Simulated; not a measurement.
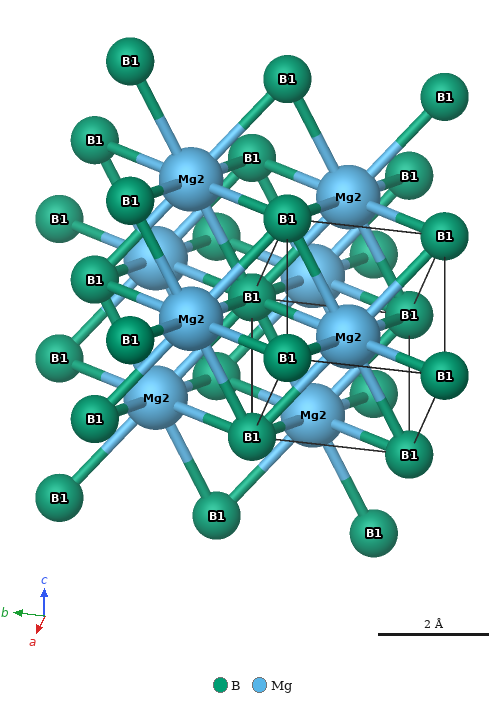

**Figure 1.** The input geometry of run 1 (ball-and-stick view of the cell of the calculation, repeated 2 × 2 × 2, seen at an oblique angle; atoms are numbered from 1 in the order of the input). Near neighbours in the crystal (not all of them lie inside the picture): B has 8 Mg at 2.54 Å; Mg has 8 B at 2.54 Å.

**MgB: one change and its effect**

System: MgB (Pm-3m, 2 atoms in the cell).
Method of run 1: DFT, PBEsol, all-electron LAPW, scalar-relativistic, no spin polarisation.

Its volume is 1.04 times that of the source entry. Text and figures count atoms from 1; the logs count them from 0 in places.

### Input file, run 1
```yaml
crystal:
  lattice:
    - [2.9311688766, 0.0, 0.0]
    - [0.0, 2.9311688766, 0.0]
    - [0.0, 0.0, 2.9311688766]
  atoms:
    - { symbol: B, position: [0.0, 0.0, 0.0] }
    - { symbol: Mg, position: [0.5, 0.5, 0.5] }
kpoints:
  mp_grid: { grid: [11, 11, 11] }
scf:
  occupations: { method: fermi_dirac, width: 0.05 }
hamiltonian:
  xc: pbesol
  pseudopotentials: { kind: all_electron, lapw: { basis_error: 0.00025 } }
output:
  forces: true
  stress: true
  eigenvalues: true
```

Command:
```bash
dft run input.yaml --threads 1 --pin off --max-ram 2048MiB --backend cpu --events-out ev --progress --plain --runs-dir out
```

Hardware: 1 thread of Intel Xeon @ 2.50GHz (Skylake/Cascade Lake), 189 GiB of memory available, shared host.

### Output, shortened to warnings, some set-up lines, iterations and results (run 1)
```
Basis set: ecut = 214.1057286442477 eV, 179 PW (Γ), exchange–correlation at level 2
Symmetry: 48 space group operations
k-points: 56 of 1331
Initial density: superposition of atomic densities (chi_scale 0.1, normalization cell, long waves kept (reshape's long-wave potential 0.00 eV rms))
[...]
SCF iter   1: F=—  HF=-6111.135959 eV  |F-HF|=—  |Δ(HF+E_count)|=         —  Δρ=2.86e-2  dr2=3.51e-1  ethr=2.34e-3  ⟨swp⟩=2.0  Hψ=5149  notcnv=0
SCF iter   2: F=—  HF=-6110.963843 eV  |F-HF|=—  |Δ(HF+E_count)|=   1.72e-1  Δρ=7.83e-3  dr2=2.01e-2  ethr=1.35e-4  ⟨swp⟩=2.0  Hψ=3533  notcnv=0
SCF iter   3: F=—  HF=-6110.956017 eV  |F-HF|=—  |Δ(HF+E_count)|=         —  Δρ=2.24e-3  dr2=1.23e-3  ethr=1.34e-4  ⟨swp⟩=2.0  Hψ=1848  notcnv=0
SCF iter   4: F=—  HF=-6110.955652 eV  |F-HF|=—  |Δ(HF+E_count)|=   3.65e-4  Δρ=1.04e-4  dr2=1.15e-6  ethr=8.21e-6  ⟨swp⟩=2.0  Hψ=1828  notcnv=0
SCF iter   5: F=—  HF=-6110.955650 eV  |F-HF|=—  |Δ(HF+E_count)|=   1.71e-6  Δρ=3.02e-5  dr2=8.51e-8  ethr=7.68e-9  ⟨swp⟩=2.9  Hψ=1941  notcnv=0
SCF iter   6: F=-6110.955651 eV  HF=-6110.955651 eV  |F-HF|=5.13e-10  |Δ(HF+E_count)|=   2.25e-7  Δρ=1.45e-6  dr2=2.33e-10  ethr=5.67e-10  ⟨swp⟩=2.0  Hψ=1825  notcnv=0
SCF 1 converged in 6 iterations: F = -6110.955651 eV  dr2 = 2.33e-10
SCF converged after 6 iterations
Free energy (F): -6110.955651 eV
Harris-Foulkes:  -6110.955651 eV  (|F-HF|=5.13e-10)
Internal energy: -6110.952019 eV  (E = F + TS)
E sigma→0 (E₀):  -6110.953835 eV
Entropy (-TS):   -0.003632 eV (-1.816 meV/atom)
Fermi energy:    7.800718 eV
--- Per-component energies (eV) ---
  E_band       = -651.197776
  E_kinetic    = 6110.954897
  E_xc         = -541.453176
  E_electrostatic = -11680.453740  (all electrons and nuclei)
  E_smearing   = -0.003632  (= −TS)
  E_closure    = 0.000000  (closes the sum)
  E_atoms      = -6103.786378  (free atoms, spherical and without spin; not in F)
  Σ components = -6110.955651   (vs F -6110.955651, Δ=0.00e0)
  Basis errors (estimates in eV, not in F): energy 6.7e-5 per atom: plane waves 6.2e-5 (3.3e-5 summed), levels above the bands 4.0e-89, relativity 2.6e-9, radial functions 5.4e-6, core shells 1.0e-15; eigenvalues (radial functions only) 2.7e-6; not estimated: angular momenta, meshes, grids; target …
--- Forces (eV/Å), atoms counted from 1 ---
  atom   1  B      0.00000000    -0.00000000     0.00000000
  atom   2  Mg    -0.00000000     0.00000000     0.00000000
  max |Σ_I F_I| component: 2.88e-32 eV/Å
--- Stress (GPa, compression-positive) ---
       -4.899531      -0.000000       0.000000
       -0.000000      -4.899531       0.000000
        0.000000       0.000000      -4.899531
  P = ⅓ Tr σ = -4.8995 GPa (-48.995 kbar)
```

For run 2 the input was changed thus:
```diff
-  xc: pbesol
+  xc: lda
```

What does this change do to the results?

The total energies belong to different methods, so their difference says nothing on which is more stable or more accurate. The pressure goes from −4.90 to −7.90 GPa. The functional changes from PBEsol to LDA. Along LDA, PBEsol, PBE and RPBE the binding weakens and the preferred volume grows, so the same cell is under more pressure with the later ones. The number of SCF iterations is the same.

### Output, shortened to warnings, some set-up lines, iterations and results (run 2)
```
Basis set: ecut = 215.19927172233565 eV, 179 PW (Γ), exchange–correlation at level 2
Symmetry: 48 space group operations
k-points: 56 of 1331
Initial density: superposition of atomic densities (chi_scale 0.1, normalization cell, long waves kept (reshape's long-wave potential 0.00 eV rms))
[...]
SCF iter   1: F=—  HF=-6097.847878 eV  |F-HF|=—  |Δ(HF+E_count)|=         —  Δρ=3.08e-2  dr2=4.08e-1  ethr=2.72e-3  ⟨swp⟩=2.0  Hψ=5155  notcnv=0
SCF iter   2: F=—  HF=-6097.640243 eV  |F-HF|=—  |Δ(HF+E_count)|=   2.08e-1  Δρ=7.82e-3  dr2=1.99e-2  ethr=1.33e-4  ⟨swp⟩=2.0  Hψ=3557  notcnv=0
SCF iter   3: F=—  HF=-6097.630971 eV  |F-HF|=—  |Δ(HF+E_count)|=   9.27e-3  Δρ=2.41e-3  dr2=1.48e-3  ethr=1.33e-4  ⟨swp⟩=2.0  Hψ=1835  notcnv=0
SCF iter   4: F=—  HF=-6097.630287 eV  |F-HF|=—  |Δ(HF+E_count)|=   6.84e-4  Δρ=1.15e-4  dr2=1.37e-6  ethr=9.85e-6  ⟨swp⟩=2.0  Hψ=1843  notcnv=0
SCF iter   5: F=—  HF=-6097.630283 eV  |F-HF|=—  |Δ(HF+E_count)|=   4.06e-6  Δρ=3.52e-5  dr2=1.18e-7  ethr=9.16e-9  ⟨swp⟩=2.8  Hψ=1934  notcnv=0
SCF iter   6: F=-6097.630283 eV  HF=-6097.630283 eV  |F-HF|=4.07e-10  |Δ(HF+E_count)|=   9.89e-8  Δρ=1.87e-6  dr2=3.58e-10  ethr=7.90e-10  ⟨swp⟩=2.0  Hψ=1825  notcnv=0
SCF 1 converged in 6 iterations: F = -6097.630283 eV  dr2 = 3.58e-10
SCF converged after 6 iterations
Free energy (F): -6097.630283 eV
Harris-Foulkes:  -6097.630283 eV  (|F-HF|=4.07e-10)
Internal energy: -6097.626599 eV  (E = F + TS)
E sigma→0 (E₀):  -6097.628441 eV
Entropy (-TS):   -0.003684 eV (-1.842 meV/atom)
Fermi energy:    7.654132 eV
--- Per-component energies (eV) ---
  E_band       = -651.327877
  E_kinetic    = 6089.819541
  E_xc         = -527.285488
  E_electrostatic = -11660.160652  (all electrons and nuclei)
  E_smearing   = -0.003684  (= −TS)
  E_closure    = 0.000000  (closes the sum)
  E_atoms      = -6090.092503  (free atoms, spherical and without spin; not in F)
  Σ components = -6097.630283   (vs F -6097.630283, Δ=0.00e0)
  Basis errors (estimates in eV, not in F): energy 6.6e-5 per atom: plane waves 5.9e-5 (3.1e-5 summed), levels above the bands 5.0e-87, relativity 6.3e-10, radial functions 6.9e-6, core shells 9.2e-16; eigenvalues (radial functions only) 2.6e-6; not estimated: angular momenta, meshes, grids; target …
--- Forces (eV/Å), atoms counted from 1 ---
  atom   1  B     -0.00000000     0.00000000    -0.00000000
  atom   2  Mg     0.00000000     0.00000000    -0.00000000
  max |Σ_I F_I| component: 1.23e-31 eV/Å
--- Stress (GPa, compression-positive) ---
       -7.897464       0.000000       0.000000
        0.000000      -7.897464       0.000000
        0.000000       0.000000      -7.897464
  P = ⅓ Tr σ = -7.8975 GPa (-78.975 kbar)
```

### The two runs side by side

```tsv
quantity	run 1	run 2
outcome	converged	converged
free energy per atom (eV)	−3055.4778	−3048.8151
energy per atom, smearing taken to zero (eV)	−3055.4769	−3048.8142
pressure (GPa)	−4.90	−7.90
largest force (eV/Å)	0.000	0.000
SCF iterations	6	6
irreducible k-points	56	56
plane waves at Γ	179	179
wall time (shared host)	12 s	12 s
```

For run 2: The cell is under a tension of 7.9 GPa at this level, so it is not at its volume of zero pressure.
